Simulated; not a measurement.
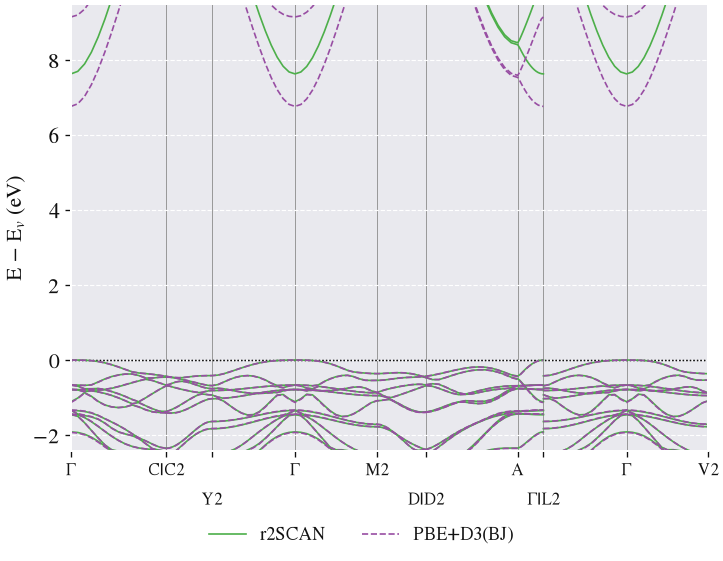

Band structures of MgF$_{2}$, space group C2/m (No. 12), 6 atoms in the cell, by two methods on the same cell. Each is counted from its own valence-band top.

**How do the methods compare?**

r2SCAN gives a gap of 7.63 eV along the path and PBE+D3(BJ) gives a gap of 6.76 eV along the path. Over the top 3 filled bands the two differ by 0.00 eV on average.

Settings. r2SCAN: DFT r2SCAN, scalar-relativistic, plane waves, PAW, no spin polarisation, 8×8×4 k mesh, 500 eV cutoff, Gaussian smearing of 0.02 eV. PBE+D3(BJ): DFT PBE+D3(BJ), scalar-relativistic, plane waves, PAW, no spin polarisation, 8×8×4 k mesh, 420 eV cutoff, Gaussian smearing of 0.02 eV.

The structure is an invented one, so it need not be a known or stable phase.

Timing: of two timed runs behind this (inputs of 6 atoms), the shorter took 73 s of wall time and the longer 1.8 min, on one thread of Arm Neoverse V1. The hosts were shared, so the times are rough. The program was a development build.
